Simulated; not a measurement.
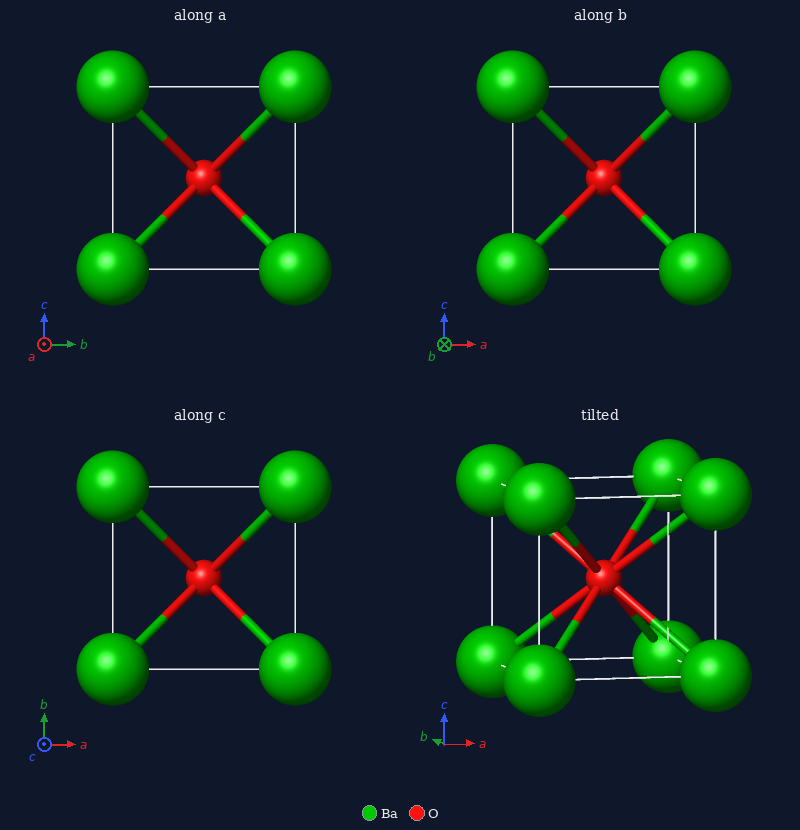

Ball-and-stick drawing of the structure, looking along the a axis, along the b axis, along the c axis and slightly off an axis. The wireframe shows the conventional unit cell.

Lattice parameters: a = 3.319 Å, b = 3.319 Å, c = 3.319 Å, α = 90.00°, β = 90.00°, γ = 90.00°.

Q: Convert the drawing into a table of Wyckoff sites.

A: Space group Pm-3m (No. 221).
```tsv
atom	site	x	y	z
Ba	1a	0.0000	0.0000	0.0000
O	1b	0.5000	0.5000	0.5000
```

It goes back to a structure type filled with these elements by a generator (whether the compound takes this form wasn't checked). Earlier steps of the study may have refined or changed the cell and positions. It went into a calculation with the program.

Cost: the run behind this (2 atoms in its input) took 3.4 s on 2 threads of Arm Neoverse V1, with a peak memory of 0.28 GiB. The host was shared, so the time is rough. The program was a development build.
